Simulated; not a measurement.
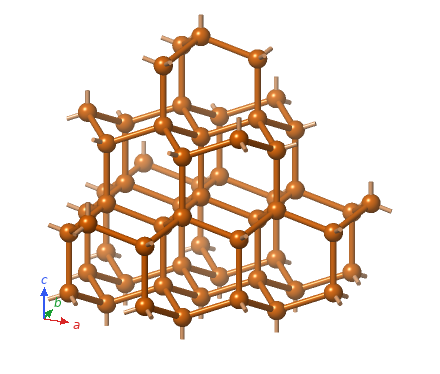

A cut-out of a periodic net derived from a crystal structure. Nodes are coloured by topological kind. Edges to nodes outside the piece are drawn as stubs.

**Classify the net: periodicity, connectivity, name.**

A uninodal 4-connected, three-periodic net. It is the lon net, known from lonsdaleite, wurtzite and tridymite.

**Give point symbol and coordination sequence.**

6^6, sequence 4, 12, 25, 44, 67, 96.

The net was derived as follows. CdTe (space group P6_3mc, No. 186): the geometry relaxed with the program, DFT, r2SCAN, plane waves, PAW; the starting structure was generated, so it need not be a known form of this composition. Bonds are taken as Cd–Te below 3.2 Å. Simplification: prune 0- and 1-connected atoms, fold 2-connected ones into links. Cd and Te are 4-connected nodes.

Cost: the r2SCAN relaxation behind this (4 atoms in its input) needed 35 s on 2 threads (processor not recorded). The program was a development build.
